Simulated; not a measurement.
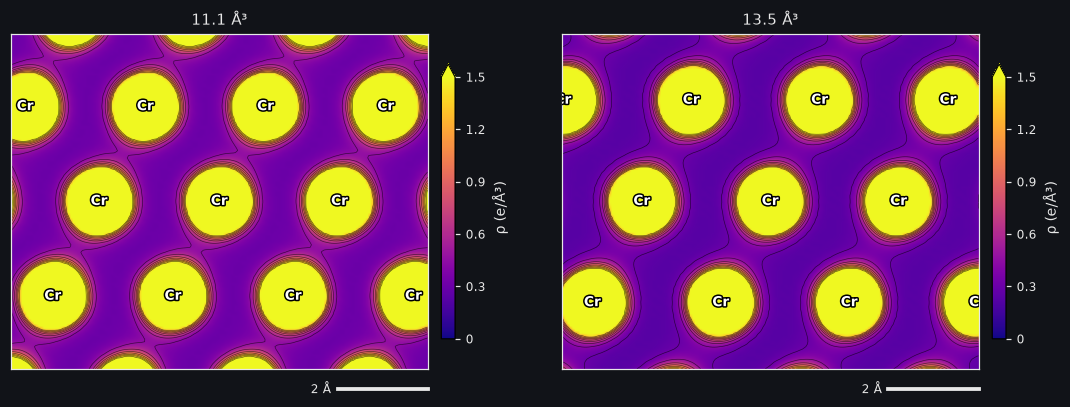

Cr. The valence charge density (pseudo) of cells scaled evenly to different volumes (given per atom above each panel), on the (001) plane of each (indices in the axes of the cell below), at one length scale and on one colour scale.

A generated structure, not necessarily the stable one; the program warned that a starting moment wasn't kept; spin-polarised, but the moments vanished.

All numbers below come from DFT, RPBE, plane waves (420 eV) with PAW, scalar-relativistic.

The density is the valence pseudo-density of a PAW calculation; it isn't the true density close to the nuclei.

The largest cell:

```cif
data_structure
_symmetry_space_group_name_H-M 'P 1'
_symmetry_Int_Tables_number 1
_cell_length_a 2.8496
_cell_length_b 2.8496
_cell_length_c 4.3866
_cell_angle_alpha 97.184
_cell_angle_beta 97.184
_cell_angle_gamma 127.956
_cell_volume 26.92
loop_
_atom_site_label
_atom_site_type_symbol
_atom_site_fract_x
_atom_site_fract_y
_atom_site_fract_z
_atom_site_occupancy
Cr1 Cr 0.99998 0.00002 0.00000 1
Cr2 Cr 0.75002 0.24998 0.50000 1
```

| volume (Å³/atom) | Cr–Cr contact in the plane (Å) | ρ at its midpoint (e/Å³) | pressure (GPa) | 
| --- | --- | --- | --- |
| 11.06 | 2.342 | 0.458 | 22.8 | 
| 12.02 | 2.408 | ? | ? | 
| 13.46 | 2.500 | 0.354 | −20.5 | 

Question: What values belong in the row with question marks?

Answer: Over the known rows ln ρ falls by 1.63 per Å of Cr–Cr distance (the line through the two), which gives 0.411 e/Å³ at 2.408 Å; the calculation gives 0.408 e/Å³. For the pressure, a straight line in volume between the neighbouring rows gives 5.5 GPa; the calculation gives 0.0, lower because pressure rises ever faster on compression.

Timing: 3 timed runs behind this (RPBE equation of state; inputs of 2 atoms) took 47 to 62 s of wall time each, on 2 threads of Arm Neoverse V1. Launch command: `dft run input.yaml --threads 2 --pin off --max-ram 5120MiB --backend cpu --events-out ev --progress --plain --runs-dir out`. The hosts were shared, so the times are rough. The program was a development build.
